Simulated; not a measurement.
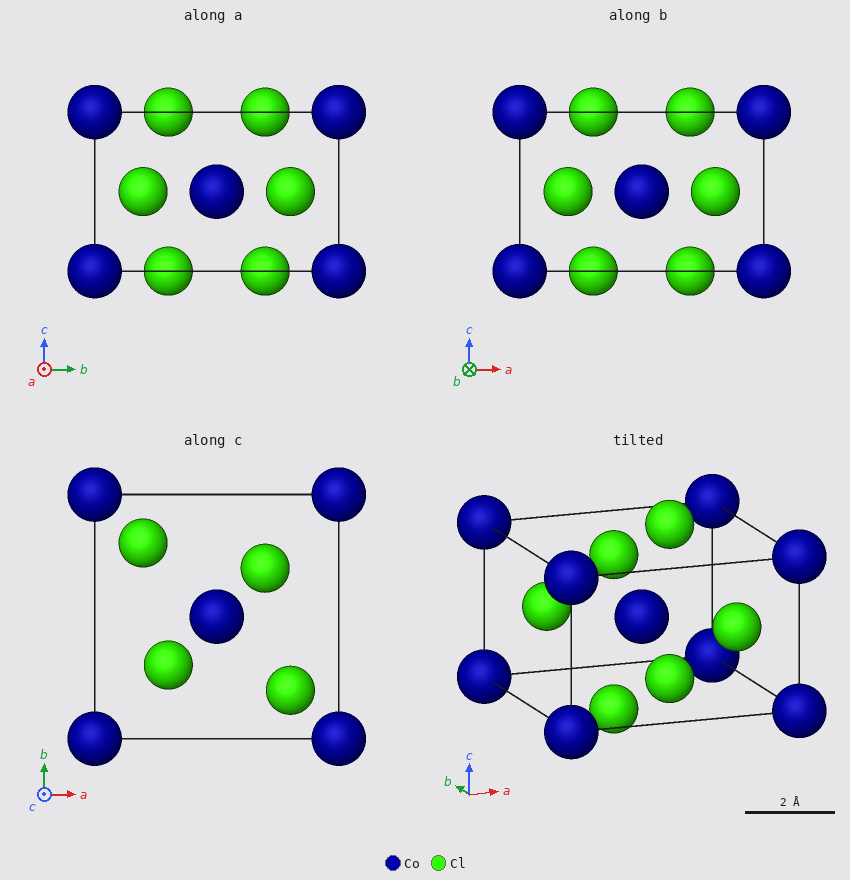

An orthographic spheres-only view of the structure, along the a axis, along the b axis, along the c axis and slightly off an axis. The edges of the conventional unit cell are marked.

Lattice parameters: a = 5.543 Å, b = 5.543 Å, c = 3.610 Å, α = 90.00°, β = 90.00°, γ = 90.00°.

Put the structure into a table of Wyckoff sites, with free fractional coordinates to two decimals.

Answer. Space group P4_2/mnm (No. 136).
```
atom  site     x     y     z
  Co    2a  0.00  0.00  0.00
  Cl    4f  0.30  0.30  0.00
```

The model was built from a generated cell, made by putting these elements into a known structure type (the compound may or may not exist in this form). It is drawn as it came out of a relaxation with DFT, PAW plane waves, r2SCAN.

At this level of theory the cell isn't at rest (compressed, at 5 GPa), so its distances can differ from those at equilibrium, the more so the softer the solid.

Cost: the run behind this (6 atoms in its input) needed 3.4 min on 2 threads of Arm Neoverse V1. The command was `dft run input.yaml --threads 2 --pin off --max-ram 4096MiB --backend cpu --events-out ev --progress --plain --runs-dir out`. The host was shared, so the time is rough. The program was a development build.
